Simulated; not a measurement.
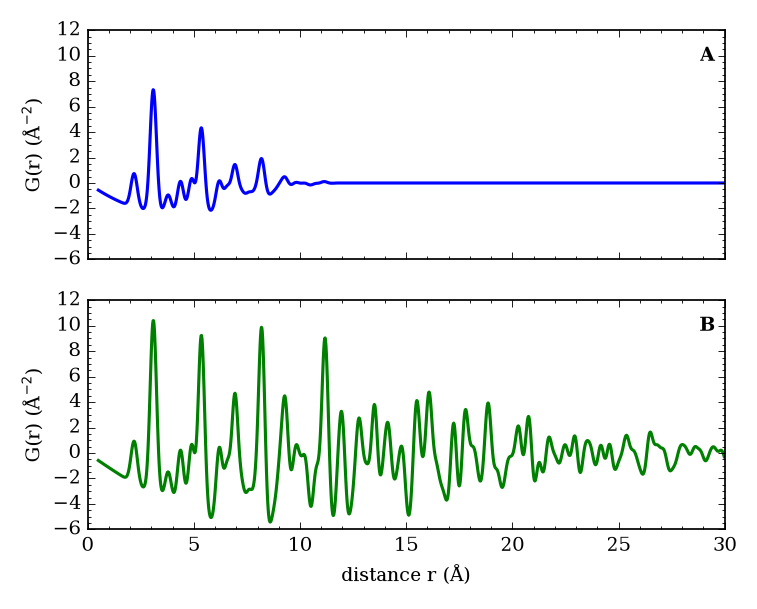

The curve is a calculated X-ray PDF: distances of the static structure, each pair weighted by the product of the atomic numbers (X-ray weights at Q = 0), broadened by Gaussians with σ = 0.15 Å, for spherical particles of NbN with the bulk structure: the bulk G(r) is multiplied by the envelope of a sphere of diameter D, 1 − 3r/2D + r³/2D³, with no surface relaxation. The number density is 0.095 atoms per Å³. It is based on coordinates from a relaxation (final pressure about 9.3 GPa) with DFT, PAW plane waves, pbe+U, spin-orbit; the starting structure was generated, so it need not be a known form of this composition.

Question: The diameters are 12 and 40 Å. Which curve belongs to which?

Answer: curve A: 12 Å; curve B: 40 Å. The smaller the particle, the sooner the oscillations die out.

Time and hardware: the run behind this (2 atoms in its input) needed 11 s (wall time) on 2 threads of Arm Neoverse V1. The host was shared, and the program was a development build.
